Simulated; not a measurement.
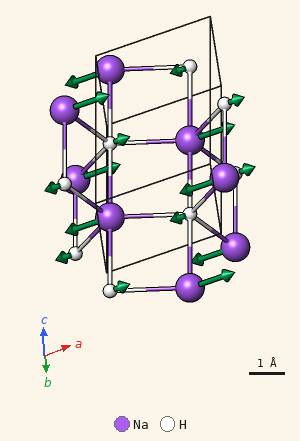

The lowest optical mode of a crystal of NaH (a generated structure), space group P6₃/mmc (No. 194), at the zone centre. The green arrows are the displacements of the atoms (eigenvector over the root of the mass), of arbitrary overall length and sign. The picture is a ball-and-stick view of the conventional cell, seen from a free direction. Lengths and directions refer to the drawn axes.

Level of theory: DFT PBE, scalar-relativistic, plane waves, PAW.

The input:
```yaml
crystal:
  lattice:
    - [3.4407091977, -1.9862476893, 0.0106385295]
    - [3.4407091977, 1.9862476893, 0.0106385295]
    - [-0.0150972654, 0.0, 4.8734233347]
  atoms:
    - { symbol: Na, position: [0.870144252, 0.870144252, 0.6392220005] }
    - { symbol: Na, position: [0.536832894, 0.536832894, 0.1392286895] }
    - { symbol: H, position: [0.8701381797, 0.8701381797, 0.1392361399] }
    - { symbol: H, position: [0.5368375836, 0.5368375836, 0.6392149003] }
basis:
  ecutwfc: 420
kpoints:
  mp_grid: { grid: [8, 8, 6] }
hamiltonian:
  xc: pbe
scf:
  occupations: { method: fixed }
output:
  eigenvalues: true
phonons:
  method: dfpt
  dielectric: true
  rigid_motions: translations
  eigenvectors: true
  qmesh: [2, 2, 2]
  temperatures: { t_max: 1000, t_step: 100 }
  qpath:
    path:
      - [[0.0, 0.0, 0.0], [0.50002418, 0.50005642, -4.19e-06], [0.33334946, 0.66669891, -4.19e-06], [0.0, 0.0, 0.0], [0.0, 0.0, 0.5], [0.50002418, 0.50005642, 0.49999581], [0.33334946, 0.66669891, 0.49999581], [0.0, 0.0, 0.5]]
      - [[0.50002418, 0.50005642, 0.49999581], [0.50002418, 0.50005642, -4.19e-06]]
      - [[0.33334946, 0.66669891, 0.49999581], [0.33334946, 0.66669891, -4.19e-06]]
    npoints: 8
```

Command:
```bash
dft run input.yaml --threads 1 --pin off --max-ram 2560MiB --backend cpu --events-out ev --progress --plain --runs-dir out
```

Frequencies are those without the non-analytic (LO–TO) term.

Is the structure stable against all modes at this point?

Yes: this softest mode has a real frequency, and so have all others here. That speaks for this wave vector alone: the rest of the zone isn't judged here. This is the E₂g mode (doubly degenerate; one member of the set is drawn) at 17.7 meV, the lowest optical level, Raman-active by symmetry. All motion is along a; atoms of one kind move against one another, with no net shift of any sublattice; it mainly bends the H–Na bonds; the kinetic energy is shared as Na 99 %, H 1 %.

Time and hardware: the PBE phonon run behind this took 14 min on one thread of Intel Xeon at 2.7 GHz, with a peak memory of 0.92 GiB. The host was shared, so the time is rough. The program was a development build.
